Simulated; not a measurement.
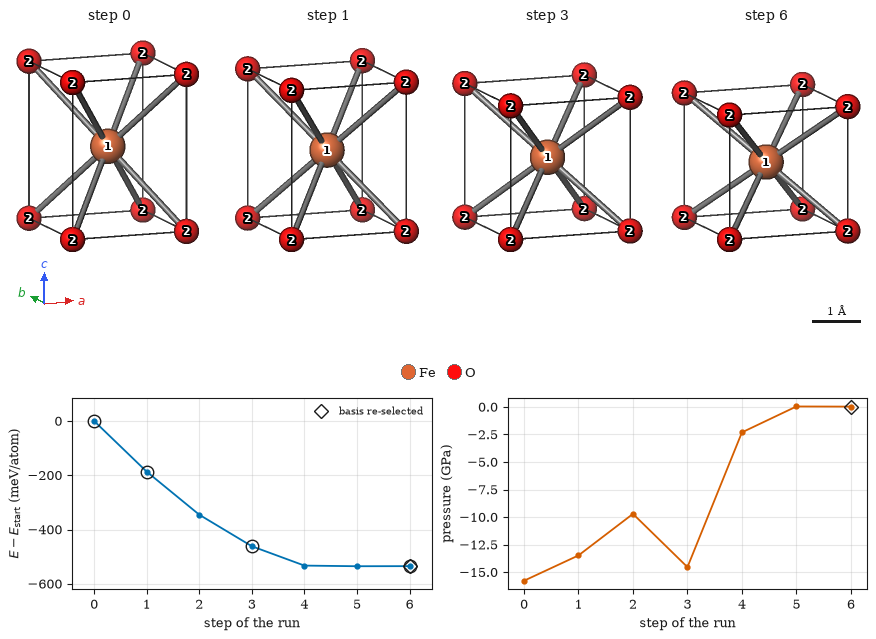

Frames of a relaxation of a crystal of FeO (built on the CuAu (L1_0)_123 type) (coarse preliminary run), marked on the history of the run. Style: ball-and-stick. Shown: the cell of the calculation, slightly off an axis.

Case: CuAu (L1_0) type (P4/mmm, No. 123).

Level of theory: DFT PBE, scalar-relativistic, plane waves, PAW. (plane-wave cutoff 420 eV; k-point mesh 6 × 6 × 6; occupations gaussian; smearing width 0.1 eV; collinear spin; cell and atoms relaxed; force threshold 0.04 eV/Å; at most 70 steps)

### Describe the path.

The energy falls by 535 meV per atom in 5 accepted moves (6 points after the start). All forces vanish by symmetry, so only the cell relaxes. The pressure goes from −15.78 to 0.03 GPa. At 1 point the geometry stayed and the basis and grid were re-selected for the new cell (energy shift of 0.3 meV per atom at most each time). The atoms keep their places relative to the cell (all moves are under 0.005 Å). The volume changes by −14.6 %, with a = b 2.551 → 2.648 Å (+3.8 %), c 3.344 → 2.651 Å (−20.7 %). Among the contacts that change: Fe1–O2 2.459 → 2.294 Å, Fe1–Fe1 2.551 → 2.648 Å. The space group (tolerance 0.01 Å) goes from P4/mmm (No. 123) to Pm-3m (No. 221). Cost: 21 s on 1 thread of Arm Neoverse V1 (shared host), peak memory 0.29 GiB. Energy changes below include the shifts from bases selected anew. From step 0 to 1: volume −3.6 %, energy −187 meV per atom. From step 1 to 3: volume −2.8 %, energy −275 meV per atom. From step 3 to 6: volume −8.9 %, energy −73.3 meV per atom.

| step | E − E(0), meV/atom | pressure, GPa | volume, Å³/atom | note |
| --- | --- | --- | --- | --- |
| 0 | 0.00 | -15.78 | 10.879 |  |
| 1 | -186.72 | -13.48 | 10.489 |  |
| 2 | -345.37 | -9.71 | 10.049 |  |
| 3 | -461.63 | -14.54 | 10.196 |  |
| 4 | -532.93 | -2.31 | 9.409 |  |
| 5 | -535.30 | 0.04 | 9.294 |  |
| 6 | -534.98 | 0.03 | 9.294 | same geometry, new basis |

Limits of the set-up: the k-point mesh may be coarse for a cell with partly filled bands.
